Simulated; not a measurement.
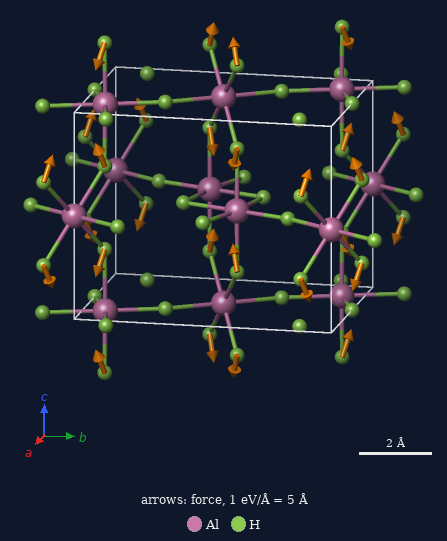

Starting geometry of crystalline AlH3 (a generated structure, set up in Pnnm) with the computed forces as orange arrows. Style: ball-and-stick. Shown: the cell of the calculation, slightly off an axis.

These are results of an electronic-structure code, DFT, PBE, plane-wave PAW, default files, scalar-relativistic, not measurements.

The input:
```yaml
crystal:
  lattice:
    - [5.38062, 0.0, 0.0]
    - [0.0, 7.35553, 0.0]
    - [0.0, 0.0, 5.9483427]
  atoms:
    - { symbol: Al, position: [0.0, 0.0, 0.5] }
    - { symbol: Al, position: [0.5, 0.5, 0.0] }
    - { symbol: Al, position: [0.788907122, 0.0864835467, 0.0] }
    - { symbol: Al, position: [0.211092878, 0.9135164533, 0.0] }
    - { symbol: Al, position: [0.288907122, 0.4135164533, 0.5] }
    - { symbol: Al, position: [0.711092878, 0.5864835467, 0.5] }
    - { symbol: H, position: [0.0, 0.5, 0.5] }
    - { symbol: H, position: [0.5, 0.0, 0.0] }
    - { symbol: H, position: [0.7965577304, 0.0861065767, 0.2987781935] }
    - { symbol: H, position: [0.2034422696, 0.9138934233, 0.2987781935] }
    - { symbol: H, position: [0.2965577304, 0.4138934233, 0.2012218065] }
    - { symbol: H, position: [0.7034422696, 0.5861065767, 0.2012218065] }
    - { symbol: H, position: [0.2034422696, 0.9138934233, 0.7012218065] }
    - { symbol: H, position: [0.7965577304, 0.0861065767, 0.7012218065] }
    - { symbol: H, position: [0.7034422696, 0.5861065767, 0.7987781935] }
    - { symbol: H, position: [0.2965577304, 0.4138934233, 0.7987781935] }
    - { symbol: H, position: [0.100906378, 0.1393944469, 0.0] }
    - { symbol: H, position: [0.899093622, 0.8606055531, 0.0] }
    - { symbol: H, position: [0.600906378, 0.3606055531, 0.5] }
    - { symbol: H, position: [0.399093622, 0.6393944469, 0.5] }
    - { symbol: H, position: [0.6787372792, 0.3024919061, 0.0] }
    - { symbol: H, position: [0.3212627208, 0.6975080939, 0.0] }
    - { symbol: H, position: [0.1787372792, 0.1975080939, 0.5] }
    - { symbol: H, position: [0.8212627208, 0.8024919061, 0.5] }
kpoints:
  mp_grid: { grid: [5, 4, 5] }
scf:
  occupations: { method: fermi_dirac, width: 0.02 }
hamiltonian:
  xc: pbe
  pseudopotentials: { kind: paw }
output:
  forces: true
  stress: true
  populations: true
  efg:
    quadrupole_moments_barn: { Al: 0.1466, H: 0.00285783 }
    contact_densities: true
  write_density: true
  write_potential: true
  elf: true
  volumetric_format: npy
relax:
  f_tol: 0.02
  max_steps: 60
```

Run as
```bash
dft run input.yaml --threads 1 --pin off --max-ram 3072MiB --backend cpu --events-out ev --progress --plain --runs-dir out
```

Is this structure relaxed? If not, where do the atoms go?

Answer. It isn't relaxed: the largest force vector, on H atoms, is 0.17 eV/Å. The atoms end up moving mostly along the starting forces (cosine between the two patterns 0.90). The largest moves, 0.040 Å, are those of 8 atoms (H9, H10, H11, H12 and others). H9 goes along [2 −1 −2]. By element the largest moves are H 0.040 Å, Al 0.003 Å. The lattice vectors keep their values. Near-neighbour distances that change, for instance: Al3–H14 1.778 → 1.754 Å, Al1–H10 1.741 → 1.736 Å. Among the angles between lasting bonds that change: H9–Al1–H10 93.2° → 90.6°, H9–Al1–H14 86.8° → 89.4°, Al1–H10–Al4 134.6° → 136.8°. The space group stays Pnnm (No. 58). After 1 accepted move (2 points after the start) the energy has fallen by 0.9 meV per atom. The largest force component goes from 0.15 to 0.018 eV/Å. 1 step only repeated the SCF at the same geometry.

Cost: the run behind this (24 atoms in its input) needed 29 s of wall time on one thread of Intel Xeon Platinum 8488C (Sapphire Rapids), with a peak memory of 0.61 GiB. The host was shared with other jobs. The program was a development build.
